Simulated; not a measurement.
Consider Li$_{3}$H$_{3}$N$_{2}$.

The calculation's input:

```
crystal:
  lattice:
    - [2.3510619259, 1.3325771688, 2.9482227158]
    - [-2.2861666575, 1.3178980058, 2.9043240748]
    - [0.0197351062, -2.6662218255, 2.9333470466]
  atoms:
    - { symbol: Li, position: [0.7771916905, 0.3115837525, -0.077716802] }
    - { symbol: Li, position: [0.3129980356, -0.0191785572, 0.7246198058] }
    - { symbol: Li, position: [-0.068460607, 0.7265860543, 0.2808096165] }
    - { symbol: H, position: [0.9228453124, 0.0705713628, 0.527613691] }
    - { symbol: H, position: [0.0445124101, 0.4653997077, 1.0023060025] }
    - { symbol: H, position: [0.4974281364, 0.9487964122, 0.0322116935] }
    - { symbol: "N", position: [0.1688705078, 0.1175498418, 0.1869429156] }
    - { symbol: "N", position: [0.7452960608, 0.8466575423, 0.8314032041] }
kpoints:
  mp_grid: { grid: [6, 6, 6] }
hamiltonian:
  xc: pbesol
scf:
  occupations: { method: fermi_dirac, width: 0.05 }
relax:
  f_tol: 0.01
  cell: {}
  max_steps: 120
output:
  write_density: true
  write_potential: true
  elf: true
  volumetric_format: npy
```

Run with:

```sh
dft run input.yaml --threads 4 --pin off --max-ram 4608MiB --backend cpu --events-out ev --progress --plain --runs-dir out
```

Below, planes, directions and counts refer to the conventional cell (a = 3.94 Å, b = 4.00 Å, c = 4.12 Å, α = 84.52°, β = 76.31°, γ = 76.43°).

The fields are those of the run's last geometry, not of the input's.

Space group P1; a cell that goes back to a database of computed crystals (as listed there, or changed since), not necessarily the ambient phase; started from the V3Cr3Si2-155 prototype, which need not be the ambient phase; changed on purpose from its base cell (shaken).

These are results of DFT, PBEsol, plane waves, PAW, not measurements.

> What will maps of the valence pseudo-density and electron localisation function show?

N–H (1.05 Å): ρ at the midpoint is about 2.6 e/Å³; the ELF climbs to about 1 towards the hydrogen, as it does in any bond to H: an ordinary covalent bond to hydrogen.

> Metal or insulator at this level of theory?

It is gapped, with a Kohn–Sham gap of 2.7 eV on the k-point mesh (the band edges may lie off the mesh, which would make the gap smaller).

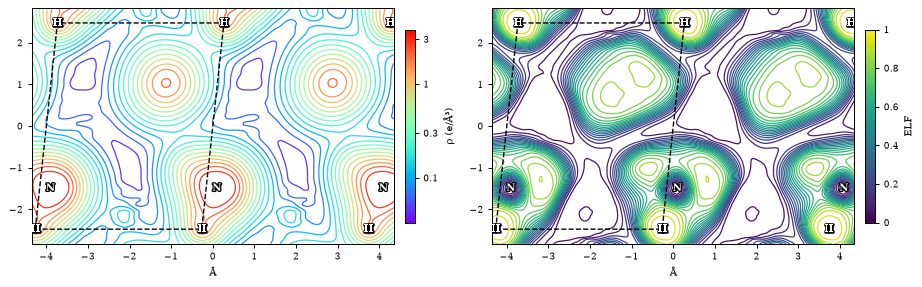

Computed valence pseudo-density and electron localisation function on the (101) plane of the conventional cell, in this order. Atoms just off the plane (Li, 0.6 Å away, H, 0.5 Å away and N, 0.5 Å away) can leave unmarked features too.

The density is the valence pseudo-density of a PAW calculation; it isn't the true density close to the nuclei.

Cost: the PBEsol relaxation behind this (8 atoms in its input) took 84 s on 4 threads of Arm Neoverse V1, with a peak memory of 0.49 GiB. The host was shared with other jobs. The program was a development build.
